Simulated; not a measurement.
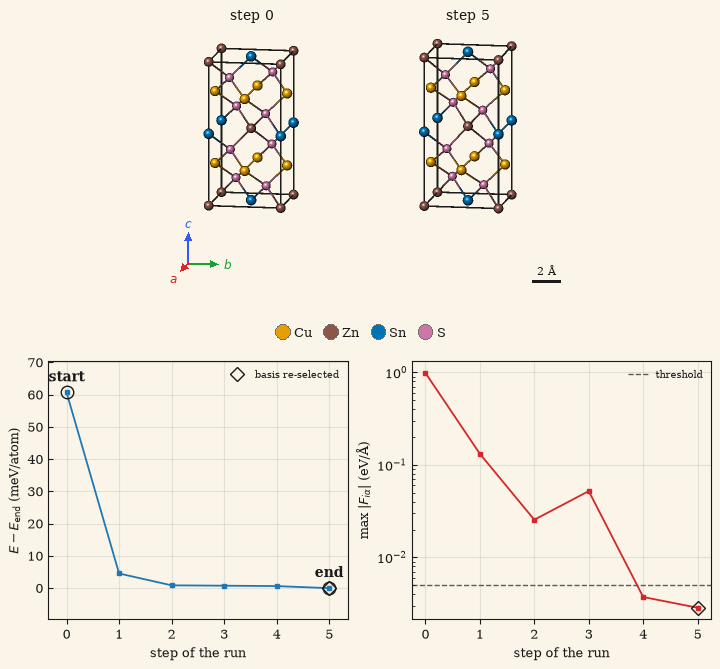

First and last geometry of a relaxation of a crystal of ZnCu2SnS4 (built on the stannite type), with the history of the run. Style: ball-and-stick. Shown: the conventional cell (2 times the calculation's cell), slightly off an axis. Lengths and directions refer to the drawn axes.

Method: DFT, PBE, plane waves, PAW. Settings: plane-wave cutoff 420 eV; k-point mesh 6 × 6 × 6; occupations fermi dirac; smearing width 0.02 eV; no spin polarisation; cell and atoms relaxed; force threshold 0.005 eV/Å.

**Read the history and describe the run.**

It converged. The largest moves relative to the cell, 0.067 Å, are those of S atoms. Cu and Zn and Sn stay in place. The volume changes by +9.5 %, with a = b 5.305 → 5.462 Å (+3.0 %), c 10.610 → 10.958 Å (+3.3 %). Some distances before and after: S–Sn 2.346 → 2.474 Å, S–Zn 2.285 → 2.375 Å, Cu–S 2.279 → 2.314 Å. Bond angles that change, for instance: S–Zn–S 107.1° → 103.8°, Zn–S–Sn 108.2° → 105.6°, S–Cu–S 110.8° → 113.2°. The space group stays I-42m (No. 121). After 4 accepted moves (5 points after the start) the energy has fallen by 60.7 meV per atom. The largest force component goes from 0.99 to 0.0028 eV/Å. The pressure goes from 8.80 to −0.01 GPa. At 1 point the geometry stayed and the basis and grid were re-selected for the new cell (energy shift of 0.6 meV per atom at most each time). The run took 46 s on 2 threads of AMD EPYC 7R13 Processor (Zen 3) (shared host), peak memory 0.78 GiB.
